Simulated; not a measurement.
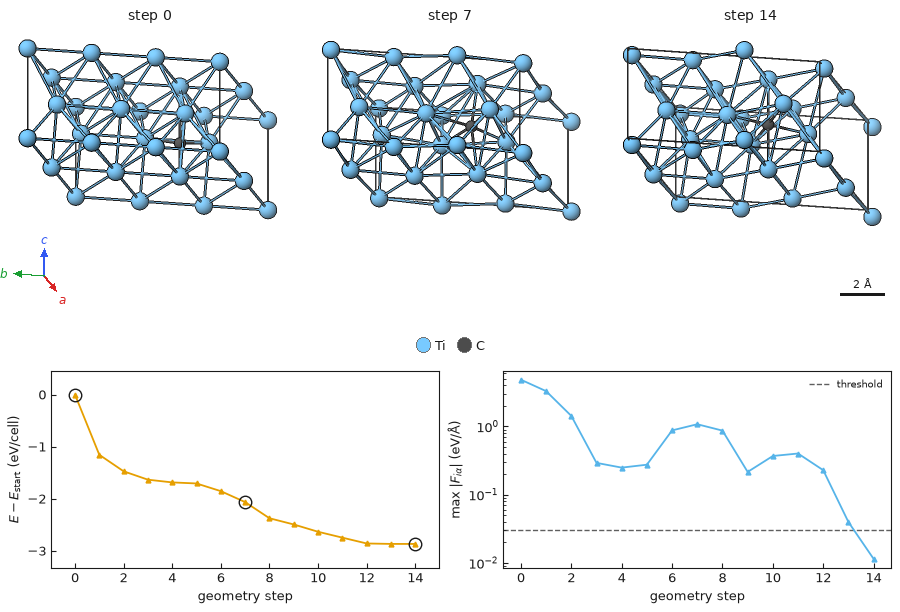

Frames of a relaxation of a defect cell of composition Ti12C, marked on the history of the run. Style: ball-and-stick. Shown: the cell of the calculation, from a free direction.

It is an interstitial C in hcp Ti. The run was meant to prepare an end point of a later path (interstitial hop) calculation, from a guessed geometry; whether the relaxed structure still is that end point isn't judged here.

The calculation used DFT PBE, scalar-relativistic, plane waves, PAW.

The input:
```yaml
crystal:
  lattice:
    - [5.9, 0.0, 0.0]
    - [-4.425, 7.664325, 0.0]
    - [0.0, 0.0, 4.6846]
  atoms:
    - { symbol: Ti, position: [0.0, 0.0, 0.0] }
    - { symbol: Ti, position: [0.16666666, 0.22222222, 0.5] }
    - { symbol: Ti, position: [-1.0e-08, 0.33333333, 0.0] }
    - { symbol: Ti, position: [0.16666666, 0.55555554, 0.5] }
    - { symbol: Ti, position: [-1.0e-08, 0.66666665, 0.0] }
    - { symbol: Ti, position: [0.16666665, 0.88888887, 0.5] }
    - { symbol: Ti, position: [0.5, 0.0, 0.0] }
    - { symbol: Ti, position: [0.66666666, 0.22222222, 0.5] }
    - { symbol: Ti, position: [0.49999999, 0.33333333, 0.0] }
    - { symbol: Ti, position: [0.66666666, 0.55555554, 0.5] }
    - { symbol: Ti, position: [0.49999999, 0.66666665, 0.0] }
    - { symbol: Ti, position: [0.66666665, 0.88888887, 0.5] }
    - { symbol: C, position: [0.49851063, 0.33231612, 0.36771637] }
basis:
  ecutwfc: 420.0
kpoints:
  mp_grid: { grid: [4, 3, 5] }
hamiltonian:
  xc: pbe
scf:
  occupations: { method: gaussian, width: 0.15 }
  lower_state_search: "off"
relax:
  f_tol: 0.03
  max_steps: 60
  adjacent_minimum: "off"
```

Run as
```bash
dft run input.yaml --threads 4 --pin off --max-ram 10240MiB --backend cpu --events-out ev --progress --plain --runs-dir out
```

Q: What happens along the run?

A: C13 moves most: 1.08 Å along [−3 1 3]. Largest moves by element: C 1.08 Å, Ti 0.99 Å. The cell stays as it was. Among the contacts that change: Ti4–C13 3.462 → 2.055 Å, Ti2–Ti10 2.950 → 4.084 Å, Ti2–Ti7 4.134 → 3.043 Å, Ti1–Ti3 2.950 → 4.030 Å. New near contacts form, among them: Ti1–Ti8 (4.13 → 3.11 Å), Ti1–Ti8 (4.13 → 3.12 Å), Ti2–Ti7 (4.13 → 3.04 Å), Ti3–Ti10 (4.13 → 3.11 Å). Near contacts open, among them: Ti1–Ti3 (2.95 → 4.03 Å), Ti2–Ti10 (2.95 → 4.08 Å), Ti2–Ti6 (2.95 → 3.90 Å), Ti3–Ti11 (2.95 → 3.91 Å). Bond angles that change, for instance: Ti2–C13–Ti10 108.9° → 178.0°, Ti8–C13–Ti10 108.6° → 85.3°, Ti2–C13–Ti9 110.3° → 90.1°. After 14 geometry steps the energy has fallen by 2.867 eV per cell of the calculation. Largest force component: 4.9 eV/Å at the start, 0.011 eV/Å at the end. Cost: 92 s on 4 threads of Intel(R) Xeon(R) 6975P-C (Granite Rapids), on a shared host, peak memory 1 GiB. From step 0 to 7: C13 moves most (0.87 Å), energy −2.064 eV per cell of the calculation. From step 7 to 14: Ti3 moves most (0.77 Å), energy −0.804 eV per cell of the calculation.

Limits of the set-up: the periodic images lie only 4.7 Å apart, so the values are limited by the cell's size.
